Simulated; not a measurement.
**Ga2O3: density, localisation and related maps**

```
Ga O
1.0
     2.99095    0.00000    0.00000
    -1.49547    2.59024    0.00000
     0.00000    0.00000    6.84581
Ga O
2 3
Cartesian
  0.0000 1.7268 1.3960
  1.4955 0.8634 5.4498
  0.0000 0.0000 0.0000
  0.0000 1.7268 4.7346
  1.4955 0.8634 2.1112
```

Space group P-3m1; started from the A-type La2O3 prototype, which need not be the ambient phase.

Theory: DFT, r2SCAN, plane waves, PAW.

Core electrons are frozen (PAW), and the valence fields are smoothed inside the atomic spheres.

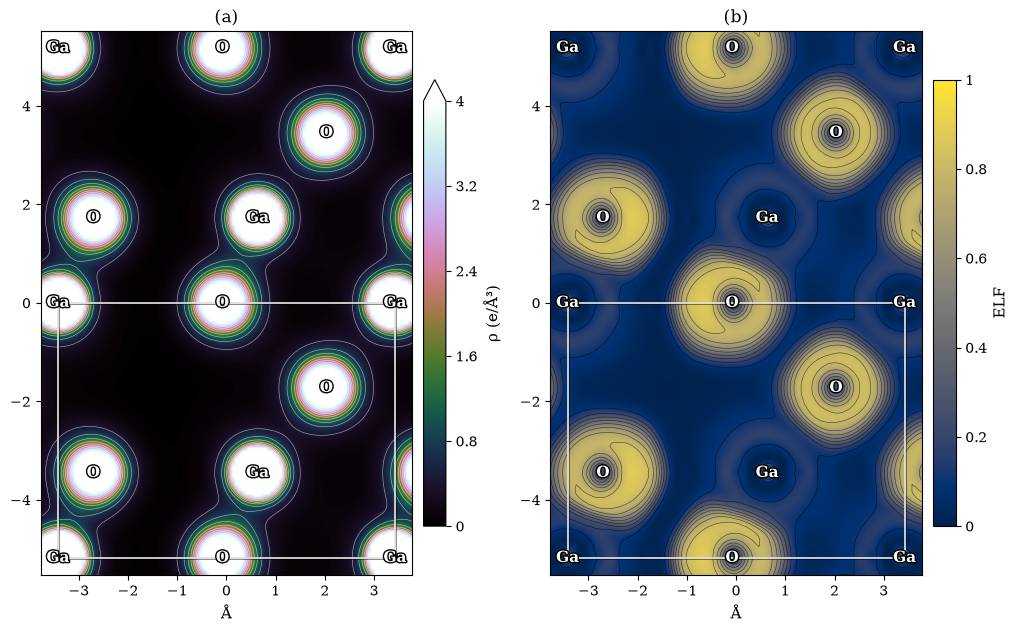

Figure 1. (a) valence pseudo-density; (b) electron localisation function on the (110) plane of the conventional cell.

> Interpret the plot.

The section cuts through Ga and O sites.
Ga–O (1.87 Å): ρ at the midpoint is about 0.8 e/Å³; the ELF peaks at about 0.85 in the valence shell of O, 0.6 Å from its nucleus, and is about 0.40 at the midpoint.
Between the atoms the lowest density in this plane is 0.01 e/Å³.
The ELF also peaks beside O, away from the bonds: lone-pair regions.

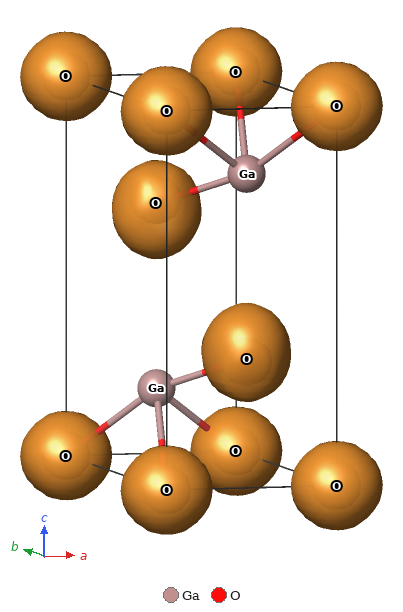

Figure 2. Isosurface of the ELF at 0.75 (orange), seen at an oblique angle. Only the valence region is drawn (cores and ρ < 0.01 e/Å³ removed). Sticks mark near contacts.

> Where are the electrons localised?

The ELF exceeds this value in three regions wrapped around O (the valence shell of each), counted in one cell of 5 atoms. Any copies at cell faces, edges or corners count once.

> Does the calculation give a band gap?

It is gapped, with a Kohn–Sham gap of 3.1 eV on the k-point mesh (the band edges may lie off the mesh, which would make the gap smaller).

Time and hardware: the r2SCAN relaxation behind this (5 atoms in its input) took 33 s (wall time) on 2 threads of AMD EPYC 7R13 (Zen 3), with a peak memory of 0.79 GiB. Command: `dft run input.yaml --threads 2 --pin off --max-ram 20275MiB --backend cpu --events-out ev --progress --plain --runs-dir out`. The host was shared, and the program was a development build.
